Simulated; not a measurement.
The calculation's input:

```
crystal:
  lattice:
    - [3.2811377179, 0.0, 0.0]
    - [-1.6405688589, 2.841548617, 0.0]
    - [0.0, 0.0, 5.8925371355]
  atoms:
    - { symbol: Si, position: [0.0, 0.0, 0.0] }
    - { symbol: S, position: [0.3333333333, 0.6666666667, 0.2228893843] }
    - { symbol: S, position: [0.6666666667, 0.3333333333, 0.7771106157] }
kpoints:
  mp_grid: { grid: [6, 6, 4] }
hamiltonian:
  xc: pbesol
scf:
  occupations: { method: fixed }
  n_extra_bands: 4
output:
  forces: true
  stress: true
  eigenvalues: true
  write_density: true
  write_potential: true
  elf: true
  volumetric_format: npy
```

Launched as:

```sh
dft run input.yaml --threads 4 --pin off --max-ram 3686MiB --backend cpu --events-out ev --progress --plain --runs-dir out
```

Below, planes, directions and counts refer to the conventional cell (a = 3.28 Å, b = 3.28 Å, c = 5.89 Å, α = 90.00°, β = 90.00°, γ = 120.00°).

Space group P-3m1; started from the 1T (CdI2) bulk prototype, which need not be the ambient phase.

All numbers below come from DFT, PBEsol, plane waves, PAW.

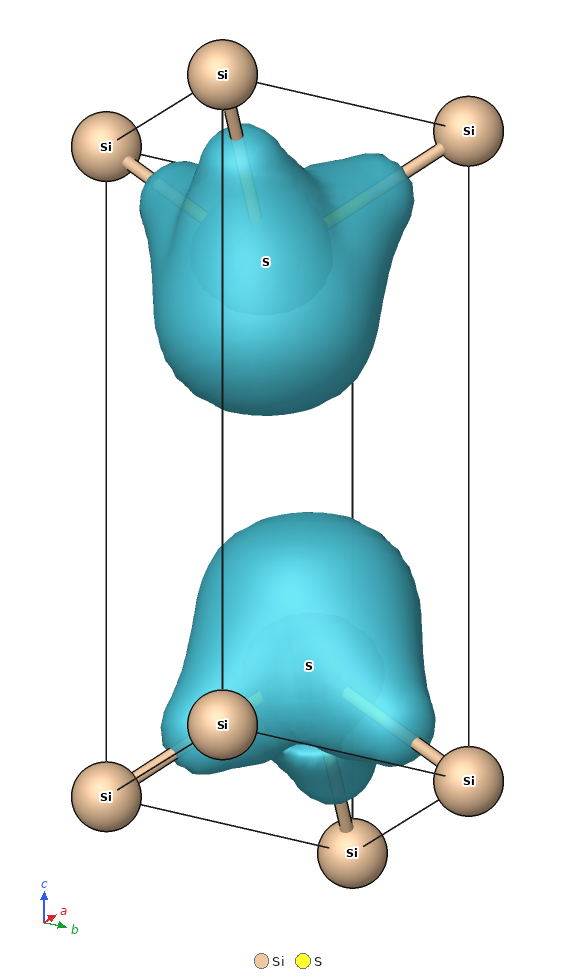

SiS₂. Isosurface of the electron localisation function at 0.75 (cyan), seen at an oblique angle. Only the valence region is drawn (cores and ρ < 0.01 e/Å³ removed). Sticks mark near contacts.

In a PAW calculation such maps are meaningful between the atoms, not at the nuclei.

### Where are the electrons localised?

The ELF exceeds this value in two regions on S in which the atom's valence shell and bonds are merged, counted in one cell of 3 atoms. Any copies at cell faces, edges or corners count once. Along the contacts the grid gives the following. Si–S (2.31 Å): the ELF peaks at about 0.90 between the atoms.

### Metal or insulator at this level of theory?

It is gapped, with a Kohn–Sham gap of 1.3 eV at the computed k-points, an upper bound to the gap of this method.

Cost: the PBEsol single point behind this (3 atoms in its input) took 0.79 s of wall time on 4 threads of Arm Neoverse N1, with a peak memory of 0.3 GiB. The host was shared with other jobs. The program was a development build.
